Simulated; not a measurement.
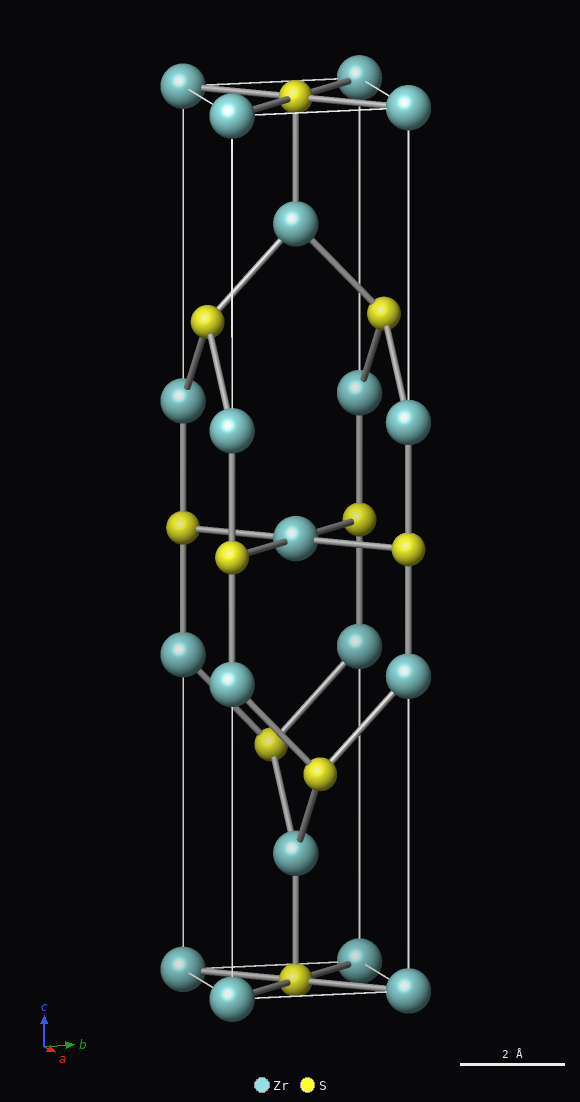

We look at a ball-and-stick model of the crystal slightly off an axis. The box is the conventional unit cell; atoms on or close to its faces, edges and corners are drawn wherever they repeat. Cell: a = 3.54 Å, b = 3.54 Å, c = 17.33 Å, α = 90.00°, β = 90.00°, γ = 90.00°.

The cell started as a random cell made by a generator, so it need not be a real form of the compound. Earlier steps of the study may have refined or changed the cell and positions. A calculation with the program used it as input.

**What structure is drawn here?**

The structure is one of Zr3S2. Its lattice is body-centred tetragonal, its space group I-4m2 (No. 119). Content of the cell: 6 Zr, 4 S (Z = 2). Zr takes two kinds of site: 4e with three S at about 2.5 to 2.6 Å; 2a with four S in a square planar arrangement at about 2.5 Å. S takes two kinds of site: 2c with four Zr at about 2.6 Å; 2b with six Zr in an octahedral arrangement at about 2.5 Å. Some metal-metal contacts may not be counted. The bonds build a three-dimensional framework.

Setup: DFT PBE, scalar-relativistic, plane waves, PAW; wavefunction cutoff 420 eV, k-points about 0.18 Å⁻¹ apart, Gaussian smearing of 0.1 eV, no spin polarisation.

**Is it conducting or gapped at this level?**

No gap: in this calculation bands cross the Fermi level.

**How charged are the atoms, by the Bader scheme?**

Zr +1.03 to +1.07 e; S -1.80 to -1.34 e.

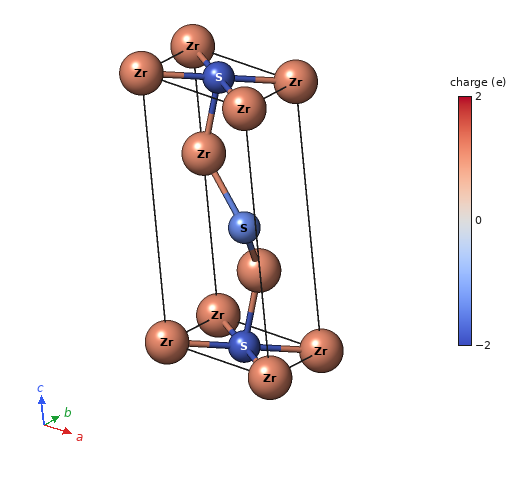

The atoms coloured by those charges. The run's cell of 5 atoms is drawn in a reduced setting, so axes and origin can differ from the first picture.

**Is the structure in equilibrium?**

Yes. All forces vanish to within 0.01 eV/Å. The pressure is 0.0 GPa, close to zero.

Time and hardware: the PBE single point behind this (5 atoms in its input) took 4.3 min of wall time on one thread of Intel Xeon at 2.7 GHz, with a peak memory of 1.2 GiB. The command was `dft run input.yaml --threads 1 --pin off --max-ram 2560MiB --backend cpu --events-out ev --progress --plain --runs-dir out`. The host was shared with other jobs. The program was a development build.
